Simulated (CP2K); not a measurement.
## SiC: geometry relaxation (part 1 of 4)

SiC (4 atoms in the cell), computed with DFTB (no charge self-consistency), tables shipped with the program (CP2K 2026.2).

The structure was built on a prototype by a generator. The geometry comes from this level: r2SCAN.

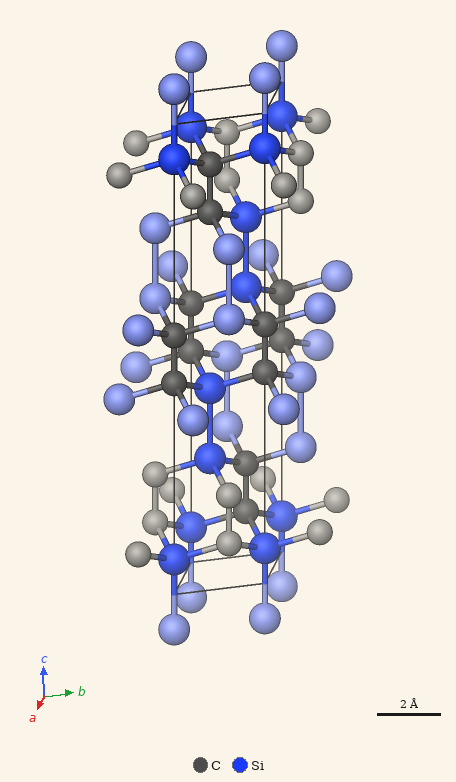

Fig. 1: The structure as given in the input (ball-and-stick view of the cell 3 times as large as that of the calculation, set on its symmetry axes, seen at an oblique angle; neighbours outside the cell are drawn fainter). Near neighbours in the crystal (not all of them lie inside the picture): C has 1 C at 1.62 Å and 3 Si at 1.90 Å; Si has 3 C at 1.90 Å and 1 Si at 2.38 Å.

### Input
```
&GLOBAL
 PROJECT run
 RUN_TYPE CELL_OPT
 PRINT_LEVEL LOW
&END GLOBAL
&MOTION
 &CELL_OPT
  OPTIMIZER BFGS
  KEEP_SPACE_GROUP T
  KEEP_SYMMETRY F
  EXTERNAL_PRESSURE [bar] 0.0
  PRESSURE_TOLERANCE [bar] 300
  MAX_FORCE 3e-4
  MAX_ITER 30
 &END CELL_OPT
 &PRINT
  &CELL
  &END CELL
  &FORCES
  &END FORCES
  &STRESS
  &END STRESS
 &END PRINT
&END MOTION
&FORCE_EVAL
 METHOD QS
 STRESS_TENSOR ANALYTICAL
 &DFT
  &QS
   METHOD DFTB
   &DFTB
    SELF_CONSISTENT F
    &PARAMETER
     PARAM_FILE_PATH DFTB/nonscc
     PARAM_FILE_NAME nonscc_parameter
    &END PARAMETER
   &END DFTB
  &END QS
  &POISSON
   &EWALD
    EWALD_TYPE SPME
    GMAX 25
   &END EWALD
  &END POISSON
  &KPOINTS
   SCHEME MONKHORST-PACK 5 5 5
   SYMMETRY F
   FULL_GRID F
  &END KPOINTS
  &SCF
   ADDED_MOS 10
   EPS_SCF 1e-6
   MAX_SCF 80
   &DIAGONALIZATION
   &END DIAGONALIZATION
   &MIXING
    METHOD DIRECT_P_MIXING
    ALPHA 0.3
   &END MIXING
   &SMEAR
    METHOD FERMI_DIRAC
    ELECTRONIC_TEMPERATURE [K] 232
   &END SMEAR
   &PRINT
    &ITERATION_INFO
    &END ITERATION_INFO
   &END PRINT
  &END SCF
 &END DFT
 &SUBSYS
  &CELL
   A 5.61107096 0.00000000 0.00000000
   B 4.76399813 2.96453018 0.00000000
   C 4.76399813 1.36124551 2.63352423
  &END CELL
  &COORD
   SCALED
   C 0.44919107 0.44919107 0.44919107
   Si 0.92547406 0.92547406 0.92547406
   Si 0.07452594 0.07452594 0.07452594
   C 0.55080893 0.55080893 0.55080893
  &END COORD
 &END SUBSYS
 &PRINT
  &STRESS_TENSOR
  &END STRESS_TENSOR
  &FORCES
  &END FORCES
 &END PRINT
&END FORCE_EVAL
```

Run on 2 threads of Arm Neoverse V1, 24 GiB of memory available, shared host.

Command:
```bash
cp2k.psmp -i run.inp
```

### What the program printed
```
o9t8op

 CP2K| version string:                                       CP2K version 2026.2
 CP2K|            -lib tblite libvori libbqb
 CP2K| Input file name                                                   run.inp

 GLOBAL| Force Environment number                                              1
 GLOBAL| Cholesky decomposition library                                ScaLAPACK
 GLOBAL| Direct generalized diagonalization requested                          F
 GLOBAL| Matrix multiplication library                                 ScaLAPACK

 GENERATE|  Preliminary Number of Bonds generated:                             0
 GENERATE|  Achieved consistency in connectivity generation.

              #####   #####        # ######  ####### ####### ######
             #     # #     #      #  #     # #          #    #     #
             #     # #           #   #     # #          #    #     #
             #     #  #####     #    #     # #####      #    ######
             #   # #       #   #     #     # #          #    #     #
             #    #  #     #  #      #     # #          #    #     #
              #### #  #####  #       ######  #          #    ######

                                    Version 0.2
                               J. Hutter and T. Heine

 EWALD| Summation is done by:                                               SPME
 EWALD| Alpha parameter [       ANGSTROM^-1]                              0.3500
 EWALD| Real Space Cutoff [          ANGSTROM]                            9.6398
 EWALD| G-space max. Miller index                         25        25        25
 EWALD| Spline interpolation order                                             6

 TOTAL NUMBERS AND MAXIMUM NUMBERS

  Total number of            - Atomic kinds:                                   2
                             - Atoms:                                          4
                             - Shell sets:                                     0
                             - Shells:                                        10
                             - Primitive Cartesian functions:                  0
                             - Cartesian basis functions:                     28
                             - Spherical basis functions:                     26

  Maximum angular momentum of the orbital basis functions:                     2

  LRI_AUX Basis:
  Total number of            - Shell sets:                                     0
                             - Shells:                                        10
                             - Primitive Cartesian functions:                  0
                             - Cartesian basis functions:                     28
                             - Spherical basis functions:                     26
                               Maximum angular momentum                        2

  RI_HXC Basis:
  Total number of            - Shell sets:                                     0
                             - Shells:                                        10
                             - Primitive Cartesian functions:                  0
                             - Cartesian basis functions:                     28
                             - Spherical basis functions:                     26
                               Maximum angular momentum                        2

  AUX_FIT ADMM-Basis:
  Total number of            - Shell sets:                                     0
                             - Shells:                                        10
                             - Primitive Cartesian functions:                  0
                             - Cartesian basis functions:                     28
                             - Spherical basis functions:                     26
                               Maximum angular momentum                        2

  Nuclear Basis:
  Total number of            - Quantum atomic kinds:                           0
                             - Quantum atoms:                                  0
                             - Shell sets:                                     0
                             - Shells:                                        10
                             - Primitive Cartesian functions:                  0
                             - Cartesian basis functions:                     28
                             - Spherical basis functions:                     26
                               Maximum angular momentum                        2
                        added MOs                                        10    0
                        --------------------------------------------------------
                        Smear method:                                FERMI_DIRAC
                        Electronic temperature [K]:                        232.0
                        Electronic temperature [a.u.]:                  7.35E-04
                        Accuracy threshold:                             1.00E-10
                        --------------------------------------------------------
                        No outer SCF

 CELL_OPT| Pressure tolerance [bar]:                                       300.0
 CELL_OPT| Keep volume of cell:                                               NO
 CELL_OPT| Keep angles between the cell vectors:                              NO
 CELL_OPT| Keep cell symmetry:                                                NO
 CELL_OPT| Constraint:                                                      NONE

 BFGS| Use rational function optimization for step estimation:                NO
 BFGS| Use model Hessian for initial guess:                                   NO
 BFGS| Restart Hessian:                                                       NO
 BFGS| Trust radius:                                                       0.472

 -------------------------------------------------------------------------------
 ----                   SPACE GROUP SYMMETRY INFORMATION                    ----
 -------------------------------------------------------------------------------
 SPGR| SPACE GROUP NUMBER:                                                   166
 SPGR| INTERNATIONAL SYMBOL:                                                R-3m
 SPGR| POINT GROUP SYMBOL:                                                   -3m
 SPGR| SCHOENFLIES SYMBOL:                                                 D3d^5
 SPGR| NUMBER OF SYMMETRY OPERATIONS:                                         12
 SPGR| NUMBER OF UNIQUE ROTATIONS:                                            12
 SPGR| NUMBER OF REDUCED SYMMETRY OPERATIONS:                                 12
 SPGR| NUMBER OF PARTICLES AND SYMMETRIZED PARTICLES:                  4       4
 SPGR| NUMBER OF ATOMS AND SYMMETRIZED ATOMS:                          4       4
 SPGR| NUMBER OF SHELLS AND SYMMETRIZED SHELLS:                        0       0

 *******************************************************************************
 ***                     STARTING   CELL   OPTIMIZATION                      ***
 ***                                   BFGS                                  ***
 *******************************************************************************

 CELL| Volume [angstrom^3]:                                            43.806540
 CELL| Vector a [angstrom]:       5.611     0.000     0.000   |a| =     5.611071
 CELL| Vector b [angstrom]:       4.764     2.965     0.000   |b| =     5.611071
 CELL| Vector c [angstrom]:       4.764     1.361     2.634   |c| =     5.611071
 CELL| Angle (b,c), alpha [degree]:                                    31.893087
 CELL| Angle (a,c), beta  [degree]:                                    31.893087
 CELL| Angle (a,b), gamma [degree]:                                    31.893087
 CELL| Numerically orthorhombic:                                              NO
 CELL| Periodicity                                                           XYZ

 Extrapolation method: initial_guess

 Number of electrons:                                                         16
 Number of occupied orbitals:                                                  8
 Number of molecular orbitals:                                                18

 Number of orbital functions:                                                 26
 Number of independent orbital functions:                                     26

 Diagonalization                       Time:      0.08             -5.9683369432
  Core Hamiltonian energy:                                     -6.21762202176969
  Repulsive potential energy:                                   0.24928507859550
  Dispersion energy:                                            0.00000000000000
  Electronic entropic energy:                                  -0.00000000000000
  Fermi energy:                                                -0.11022899898038

  Total energy:                                                -5.96833694317419

 ENERGY| Total FORCE_EVAL ( QS ) energy [hartree]             -5.968336943174195

 FORCES| Atomic forces [hartree/bohr]
 FORCES|   Atom     x               y               z               |f|
 FORCES|      1  9.86237220E-03  2.81803432E-03  1.71561422E-03   1.03995690E-02
 FORCES|      2  1.69800230E-02  4.85180282E-03  2.95376867E-03   1.79049133E-02
 FORCES|      3 -1.69800230E-02 -4.85180282E-03 -2.95376868E-03   1.79049133E-02
 FORCES|      4 -9.86237220E-03 -2.81803432E-03 -1.71561421E-03   1.03995690E-02
 FORCES| Sum     2.94902991E-16 -4.33680869E-18 -6.07153217E-17
 FORCES| Total atomic force                                       3.01119465E-16

 STRESS| Analytical stress tensor [bar]
 STRESS|                        x                   y                   z
 STRESS|      x       -8.60265376312E+04  -3.71553758327E+04  -2.26201233648E+04
 STRESS|      y       -3.71553758327E+04   3.33907852066E+04  -6.46338128004E+03
 STRESS|      z       -2.26201233648E+04  -6.46338128004E+03   4.00725098878E+04
 STRESS| 1/3 Trace                                            -4.18774751227E+03
 STRESS| Determinant                                          -1.94784703969E+14

 STRESS| Eigenvectors and eigenvalues of the analytical stress tensor [bar]
 STRESS|                        1                   2                   3
 STRESS| Eigenvalues  -1.00578060090E+05   4.40074050151E+04   4.40074125382E+04
 STRESS|      x           0.948344321873     -0.105110857534     -0.299323829323
 STRESS|      y           0.270976075924     -0.222252107698      0.936576727717
 STRESS|      z           0.164969734948      0.969306818429      0.182288996648

 SPGR STRESS| Symmetrized stress tensor [GPa]
 SPGR STRESS|                        x                   y                   z
 SPGR STRESS|      x       -8.60265394303E+00  -3.71553730773E+00  -2.26201223286E+00
 SPGR STRESS|      y       -3.71553730773E+00   3.33907830440E+00  -6.46338207755E-01
 SPGR STRESS|      z       -2.26201223286E+00  -6.46338207755E-01   4.00725138495E+00
 SPGR STRESS| 1/3 Trace                                            -4.18774751227E-01
 SPGR STRESS| Determinant                                          -1.94784703969E+02

 SPGR STRESS| Eigenvectors and eigenvalues of the symmetrized stress tensor [GPa]
 SPGR STRESS|                        1                   2                   3
 SPGR STRESS| Eigenvalues  -1.00578060090E+01   4.40074086812E+00   4.40074088722E+00
 SPGR STRESS|      x           0.948344327327     -0.302767094021     -0.094737128965
 SPGR STRESS|      y           0.270976062814      0.928364531268     -0.254384100259
 SPGR STRESS|      z           0.164969725126      0.215572224234      0.962451872008

 OPT| **************************************************************************
 OPT| Step number                                                              0
 OPT| Optimization method                                                   BFGS
 OPT| Total energy [hartree]                                       -5.9683369432
 OPT| Internal pressure [bar]                                   -4187.7475122651
 OPT| Used time [s]                                                        0.149
 OPT| **************************************************************************
 OPT| Estimated peak process memory [MiB]                                    146

 --------------------------
 OPTIMIZATION STEP:      1
 --------------------------

 CELL| Volume [angstrom^3]:                                            43.927715
 CELL| Vector a [angstrom]:       5.611     0.000     0.000   |a| =     5.610861
 CELL| Vector b [angstrom]:       4.762     2.968     0.000   |b| =     5.610863
 CELL| Vector c [angstrom]:       4.762     1.361     2.638   |c| =     5.610863
 CELL| Angle (b,c), alpha [degree]:                                    31.956215
 CELL| Angle (a,c), beta  [degree]:                                    31.936361
 CELL| Angle (a,b), gamma [degree]:                                    31.936352
 CELL| Numerically orthorhombic:                                              NO
 CELL| Periodicity                                                           XYZ

 Extrapolation method: ASPC

 Number of electrons:                                                         16
 Number of occupied orbitals:                                                  8
 Number of molecular orbitals:                                                18

 Number of orbital functions:                                                 26
 Number of independent orbital functions:                                     26

 Diagonalization                       Time:      0.08             -5.9691667980
  Core Hamiltonian energy:                                     -6.21629210844164
  Repulsive potential energy:                                   0.24712531046675
  Dispersion energy:                                            0.00000000000000
  Electronic entropic energy:                                  -0.00000000000000
  Fermi energy:                                                -0.11046765457147

  Total energy:                                                -5.96916679797489

 ENERGY| Total FORCE_EVAL ( QS ) energy [hartree]             -5.969166797974889

 FORCES| Atomic forces [hartree/bohr]
 FORCES|   Atom     x               y               z               |f|
 FORCES|      1  5.53193677E-03  1.63538499E-03  9.96629342E-04   5.85406513E-03
 FORCES|      2  1.07536359E-02  3.14566781E-03  1.91697027E-03   1.13670878E-02
 FORCES|      3 -1.07536359E-02 -3.14566781E-03 -1.91697027E-03   1.13670878E-02
 FORCES|      4 -5.53193677E-03 -1.63538498E-03 -9.96629343E-04   5.85406512E-03
 FORCES| Sum    -3.81639165E-17 -7.28583860E-17  4.68375339E-17
 FORCES| Total atomic force                                       9.46497940E-17
```

The CP2K run behind this (4 atoms in its input) took 3.1 s (wall time) on 2 threads of Arm Neoverse V1. The machine was shared with other jobs.
